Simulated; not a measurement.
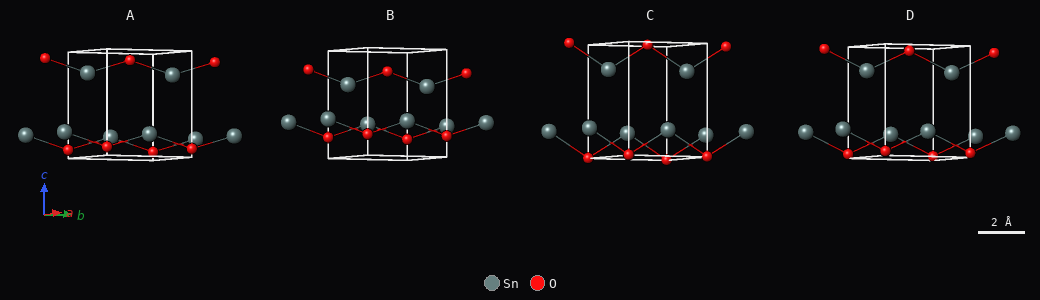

4 geometries from one relaxation of crystalline SnO (a generated structure, set up in Pmmn) (coarse preliminary run), in shuffled order. Style: ball-and-stick. Shown: the cell of the calculation, from a free direction.

The calculation used DFT PBE, scalar-relativistic, plane waves, PAW. (plane-wave cutoff 420 eV; k-point mesh 6 × 4 × 4; occupations gaussian; smearing width 0.1 eV; no spin polarisation; cell and atoms relaxed; force threshold 0.04 eV/Å; at most 70 steps)

> Put them in the order of the run, from the start to the converged end.

B, A, D, C. They are steps 0, 3, 5, 11, at +865 meV per atom, +164 meV per atom, +25.6 meV per atom relative to the last. The energy falls by 865 meV per atom in 9 accepted moves (11 points after the start). The largest force component goes from 1.5 to 0.017 eV/Å. Pressure: 11.20 GPa at the start and 0.10 GPa at the end. At 2 points the geometry stayed and the basis and grid were re-selected for the new cell (energy shift of 4.3 meV per atom at most each time). The largest moves relative to the cell, 0.96 Å, are those of O atoms. By element the largest moves are O 0.96 Å, Sn 0.49 Å. The volume changes by +7.6 %, with a 3.716 → 3.816 Å (+2.7 %), b 3.954 → 3.923 Å (−0.8 %), c 4.752 → 5.020 Å (+5.6 %). Some distances before and after: O–Sn 3.110 → 2.243 Å, O–Sn 2.074 → 2.266 Å. New bonds form: O–Sn (3.11 → 2.24 Å). Among the angles between lasting bonds that change: O–Sn–O 144.8° → 119.9°, Sn–O–Sn 144.8° → 119.9°. The space group stays Pmmn (No. 59).

Run time: the PBE cell relaxation behind this (4 atoms in its input) needed 24 s on one thread of Intel Xeon 6975P-C (Granite Rapids), with a peak memory of 0.38 GiB. The command was `dft run input.yaml --threads 1 --pin off --max-ram 2560MiB --backend cpu --events-out ev --progress --plain --runs-dir out`. The host was shared, so the time is rough. The program was a development build.
